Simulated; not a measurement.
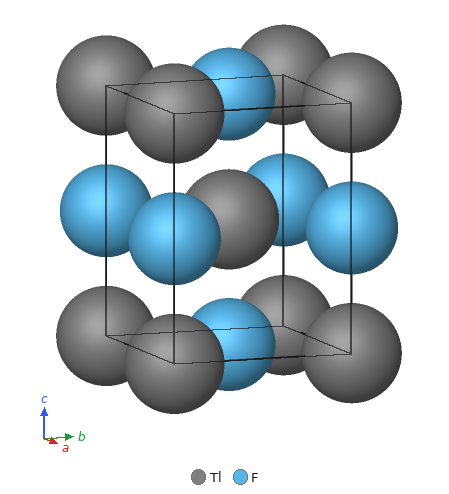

Shown here is a space-filling view of the crystal, taken slightly off an axis. The conventional unit cell is outlined; an atom on or near a face, edge or corner is repeated at each equivalent position.

TlF, space group I4/mmm (No. 139), a = 4.17 Å, b = 4.17 Å, c = 5.57 Å, α = 90.00°, β = 90.00°, γ = 90.00°.

Theory: DFT, r2SCAN, plane waves, PAW. Numerical settings: wavefunction cutoff 500 eV, k-points about 0.24 Å⁻¹ apart, no spin polarisation.

What is the band gap, if any?

Answer. A semiconductor at this level, with a gap of 2.72 eV, direct.

Would the cell expand or shrink if it could?

Answer. The computed pressure is -3.1 GPa (stretched: it would shrink).

Its origin is a structure type filled with these elements by a generator (whether the compound takes this form wasn't checked). The cell was then strained or its atoms displaced on purpose. A calculation with the program used it as input.

Cost: the r2SCAN single point behind this (2 atoms in its input) took 3.8 s (wall time) on 4 threads of Arm Neoverse N1, with a peak memory of 0.53 GiB. The host was shared with other jobs. The program was a development build.
